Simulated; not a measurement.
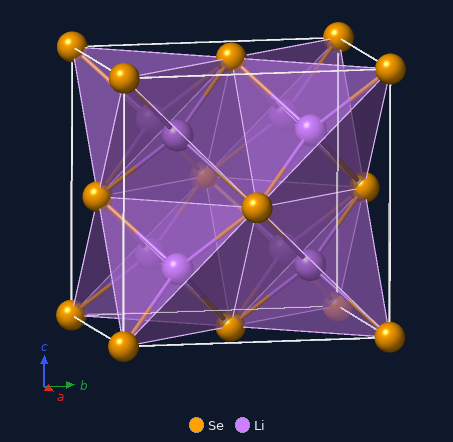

This polyhedral model is shown slightly off an axis. The lines enclose the drawn cell (a repeat of the simulation cell); boundary atoms appear with their images.

Li2Se, a = 6.027 Å, b = 6.027 Å, c = 6.027 Å, α = 89.24°, β = 89.24°, γ = 89.24°. Strictly the space group is R-3m (No. 166, within 0.01 Å). It is a distorted form of a face-centred cubic structure, space group Fm-3m (No. 225) within 0.25 Å: antifluorite. Origin of the cell: a structure type filled with these elements by a generator (whether the compound takes this form wasn't checked). The cell was then strained or its atoms displaced on purpose. It was run through an electronic-structure code as a DFT input.

This one geometry was computed with an electronic-structure code (DFT, plane waves, PAW) at three levels of theory: HSE06, PBE and r2SCAN. It was relaxed with r2SCAN and then strained.

Q: How does the band gap change with the level of theory?

A: PBE: a gap of 2.96 eV, indirect; r2SCAN: a gap of 3.46 eV, indirect; HSE06: a gap of 3.80 eV, indirect.

Q: Collect the results in a table.

A:
| level | cutoff (eV) | k-mesh of the run's cell | gap (eV) | pressure (GPa) |
| --- | --- | --- | --- | --- |
| HSE06 | 420 | 6×6×6 | 3.80 | -1.0 |
| PBE | 420 | 8×8×8 | 2.96 | -0.3 |
| r2SCAN | 500 | 8×8×8 | 3.46 | -0.7 |

Gaps are taken on the k-mesh, the band path or extra points of each run.

Wall times with 3 atoms in the input: PBE single point, 2 s; r2SCAN single point, 5.1 s; HSE06 single point, 79 s. They ran on 2 threads of Arm Neoverse V1. Launch command: `dft run input.yaml --threads 2 --pin off --max-ram 2211MiB --backend cpu --events-out ev --progress --plain --runs-dir out`. Each time covers all that its run computed. The hosts were shared with other jobs. The program was a development build.
